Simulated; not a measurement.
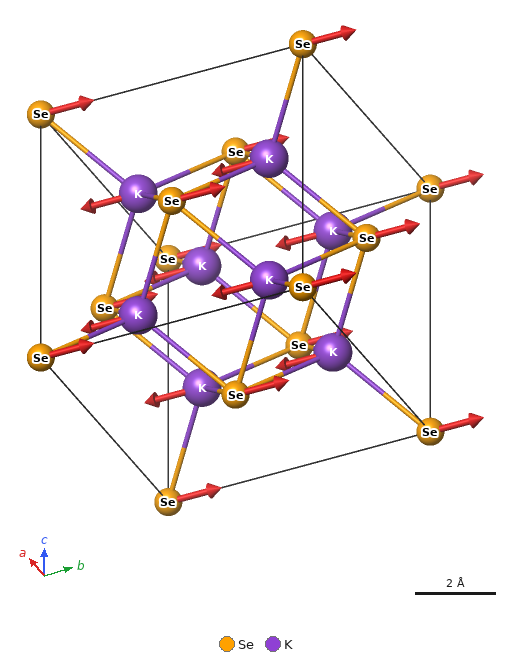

One vibrational mode of solid K₂Se (a generated structure) at a fixed volume at the zone centre. The red arrows give the relative displacements of the atoms. Style: ball-and-stick. Shown: the conventional cell (4 times the calculation's cell), from a free direction. Lengths and directions refer to the drawn axes.

Theory: DFT PBEsol, scalar-relativistic, plane waves, PAW.

Input
```yaml
crystal:
  lattice:
    - [0.0, 3.654, 3.654]
    - [3.654, 0.0, 3.654]
    - [3.654, 3.654, 0.0]
  atoms:
    - { symbol: Se, position: [0.0, 0.0, 0.0] }
    - { symbol: K, position: [0.25, 0.25, 0.25] }
    - { symbol: K, position: [0.75, 0.75, 0.75] }
basis:
  ecutwfc: 420
kpoints:
  mp_grid: { grid: [6, 6, 6] }
hamiltonian:
  xc: pbesol
scf:
  occupations: { method: fixed }
output:
  eigenvalues: true
phonons:
  method: dfpt
  dielectric: true
  rigid_motions: translations
  eigenvectors: true
```

Command:
```bash
dft run input.yaml --threads 1 --pin off --max-ram 1228MiB --backend cpu --events-out ev --progress --plain --runs-dir out
```

Frequencies are those without the non-analytic (LO–TO) term.

### Give the symmetry, activity and frequency of this mode.

This is the T₁u mode (triply degenerate; one member of the set is drawn) at 18.9 meV, the highest optical level, infrared-active by symmetry. The K sublattice moves against the Se sublattice, along b; the kinetic energy is shared as K 50 %, Se 50 %. Its infrared intensity is 6 (D/Å)²/amu for the set. The value is the transverse one; the longitudinal partner lies at 190 cm⁻¹.

Time and hardware: the PBEsol phonon run behind this needed 81 s of wall time on one thread (processor not recorded). The program was a development build.
